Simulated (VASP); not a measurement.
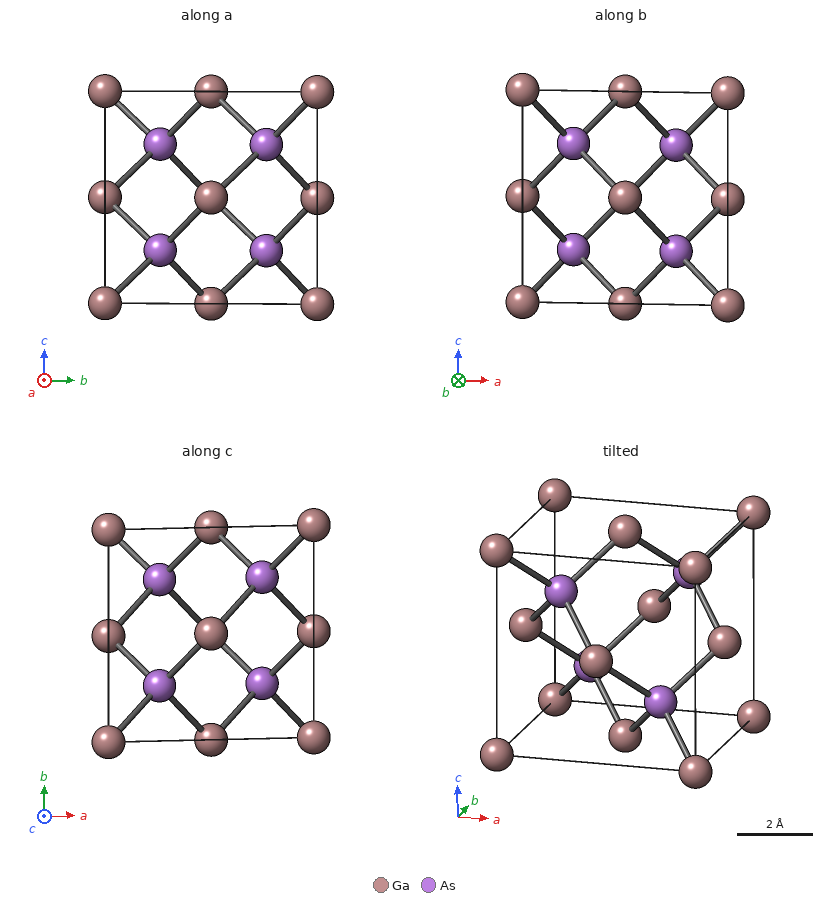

The crystal in a ball-and-stick representation, seen along the a axis, along the b axis, along the c axis and slightly off an axis. Atoms at the boundary of the drawn cell (a repeat of the simulation cell) (the box) are drawn once for each face, edge or corner they touch.

Lattice parameters: a = 5.5309 Å, b = 5.7202 Å, c = 5.7165 Å, α = 90.267°, β = 90.945°, γ = 88.675°.

> Reconstruct the structure as a CIF in P1 with every atom of the cell, with free fractional coordinates to two decimals.

```cif
data_structure
_symmetry_space_group_name_H-M 'P 1'
_symmetry_Int_Tables_number 1
_cell_length_a 5.5309
_cell_length_b 5.7202
_cell_length_c 5.7165
_cell_angle_alpha 90.267
_cell_angle_beta 90.945
_cell_angle_gamma 88.675
_cell_volume 180.78
loop_
_atom_site_label
_atom_site_type_symbol
_atom_site_fract_x
_atom_site_fract_y
_atom_site_fract_z
_atom_site_occupancy
Ga1 Ga 0.50 0.00 0.50 1
As1 As 0.25 0.26 0.75 1
As2 As 0.75 0.26 0.25 1
As3 As 0.75 0.76 0.75 1
Ga2 Ga 0.00 0.00 0.00 1
Ga3 Ga 0.00 0.50 0.50 1
Ga4 Ga 0.50 0.50 0.00 1
As4 As 0.25 0.76 0.25 1
```

The structure was taken from a structure type filled with these elements by a generator (whether the compound takes this form wasn't checked). Earlier steps of the study may have refined or changed the cell and positions. It went into a calculation with VASP.

At this level of theory the cell isn't at rest (force components up to 0.7 eV/Å), so its distances can differ from those at equilibrium, the more so the softer the solid.
